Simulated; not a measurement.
**Fe₄Co: density, localisation and related maps**

The calculation's input:

```
crystal:
  lattice:
    - [2.0105832993, 1.1608108091, 4.0564138058]
    - [-2.0105832993, 1.1608108091, 4.0564138058]
    - [0.0, -2.3216216181, 4.0564138058]
  atoms:
    - { symbol: Fe, position: [0.8999553971, 0.8999553971, 0.8999553971], spin: -2.41 }
    - { symbol: Fe, position: [0.7024699703, 0.7024699703, 0.7024699703], spin: -2.41 }
    - { symbol: Fe, position: [0.1052729243, 0.1052729243, 0.1052729243], spin: 2.26 }
    - { symbol: Fe, position: [0.2982556143, 0.2982556143, 0.2982556143], spin: 2.26 }
    - { symbol: Co, position: [0.4940460941, 0.4940460941, 0.4940460941], spin: 0.97 }
basis:
  ecutwfc: 420
kpoints:
  mp_grid: { grid: [12, 12, 12] }
hamiltonian:
  xc: pbe
scf:
  occupations: { method: gaussian, width: 0.1 }
output:
  forces: true
  stress: true
  eigenvalues: true
  populations: true
  write_density: true
  write_potential: true
  elf: true
  volumetric_format: npy
magnetization:
  spin_polarized: true
relax:
  adjacent_minimum: "off"
  f_tol: 0.01
  max_steps: 80
  cell: { stress_tol: 0.05 }
```

Run with:

```sh
dft run input.yaml --threads 4 --pin off --max-ram 8192MiB --backend cpu --events-out ev --progress --plain --runs-dir out
```

Below, planes, directions and counts refer to the conventional cell (a = 4.02 Å, b = 4.02 Å, c = 12.16 Å, α = 90.00°, β = 90.00°, γ = 120.00°).

The fields are those of the relaxed geometry.

Space group R3m; a structure generated by program, which may or may not match a known phase; the SCF solution may not be the lowest one; the program warned that another magnetic order may lie lower; spin-polarised.

These are results of DFT PBE, scalar-relativistic, plane waves, PAW, not measurements.

Core electrons are frozen (PAW), and the valence fields are smoothed inside the atomic spheres.

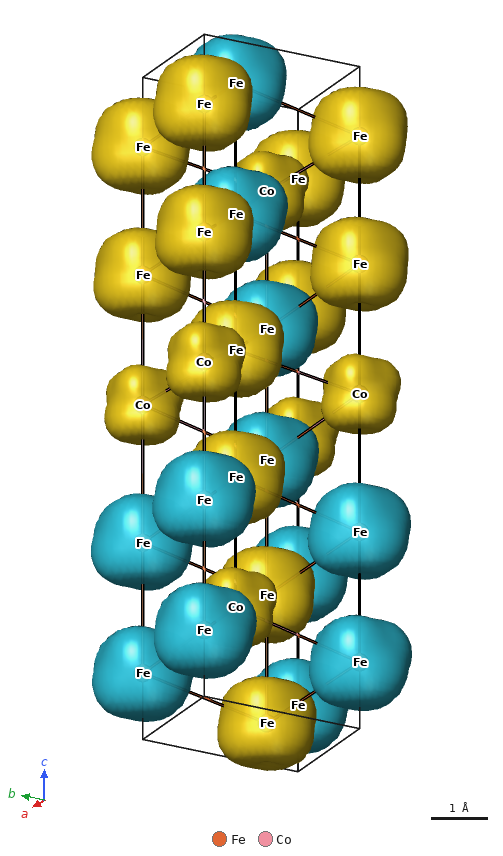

Figure 1. Isosurfaces of the spin density (up minus down) at +0.1 (yellow) and −0.1 e/Å³ (cyan), seen at an oblique angle. Sticks mark near contacts.

### Where is the spin, and how is it ordered?

The largest spin moments sit on Fe: +2.0 μB (×6) and −2.2 μB (×6); Co: +0.9 μB (×3) in one cell of 15 atoms. The cell of the calculation (5 atoms) carries 0.5 μB of net spin moment.

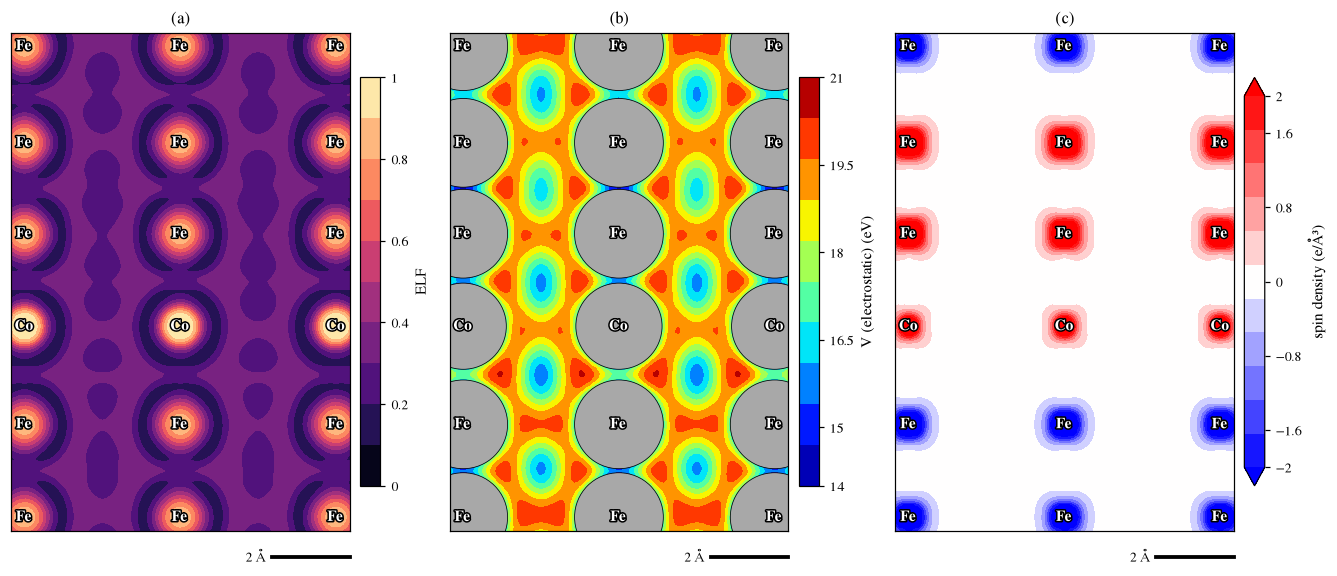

Figure 2. (a) ELF; (b) electrostatic potential (local pseudopotential plus Hartree) felt by an electron; (c) magnetisation density (up minus down) on the (100) plane of the conventional cell. Grey discs cover the atomic cores in the potential map.

### What does the map show?

The section cuts through Fe and Co sites.
Fe–Fe (2.35 Å): the ELF is about 0.30 at the midpoint; no localised pair shows between them.
Fe–Co (2.39 Å): the ELF is about 0.25 at the midpoint; no localised pair shows between them.
Fe–Fe (2.40 Å): the ELF is about 0.30 at the midpoint; no shared electron pair shows on this line.
Fe–Fe (2.50 Å): the ELF is about 0.30 at the midpoint (no localised pair shows between them).
Fe–Co (2.53 Å): the ELF is about 0.30 at the midpoint (no localised pair shows between them).
The features right at Fe and Co lie inside the PAW spheres, where the map follows smoothed inner orbitals and isn't to be read closely.

Outside the cores the potential energy rises away from the atoms and is highest about 1.6 Å from the nearest atoms; its zero is arbitrary.

The PBE cell relaxation behind this (5 atoms in its input) took 4.3 min of wall time on 4 threads of Arm Neoverse V1, with a peak memory of 1.2 GiB. The host was shared, and the program was a development build.
